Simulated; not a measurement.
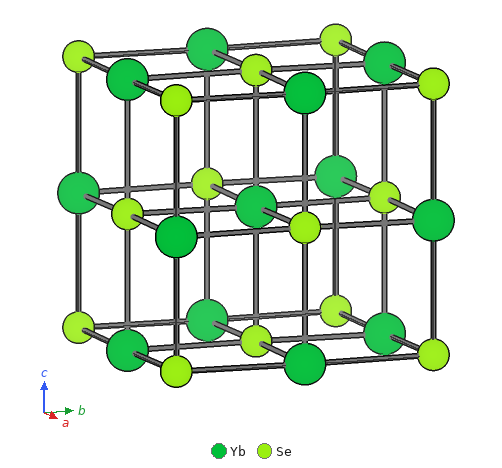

Ball-and-stick representation of a periodic structure, projected slightly off an axis. The frame is the drawn cell (a repeat of the simulation cell); atoms at its boundary are shown with their periodic copies.

The lattice constants are a = 5.857 Å, b = 5.857 Å, c = 5.857 Å, α = 90.00°, β = 90.00°, γ = 90.00°.

Question: What ratio of elements does the structure have?

Answer: YbSe. The cell holds 4 Yb, 4 Se, counting shared atoms by their share.

Question: What is Yb bonded to?

Answer: Each Yb has six Se in an octahedral arrangement at about 2.9 Å.

Question: What is the topology of the bonding, in broad terms?

Answer: The bonds build a three-dimensional framework.

Question: Name the symmetric structure of which this is a distorted version.

Answer: Strictly the space group is I4mm (No. 107, within 0.01 Å). It is a distorted form of a face-centred cubic structure, space group Fm-3m (No. 225) within 0.25 Å: rock salt (NaCl type).

The cell started as a structure type known for this compound. The cell was then strained or its atoms displaced on purpose. A calculation with the program used it as input.

The PBE single point behind this (2 atoms in its input) needed 5.6 s on 2 threads of Arm Neoverse V2, with a peak memory of 0.42 GiB. The command was `dft run input.yaml --threads 2 --pin off --max-ram 2662MiB --backend cpu --events-out ev --progress --plain --runs-dir out`. The host was shared with other jobs. The program was a development build.
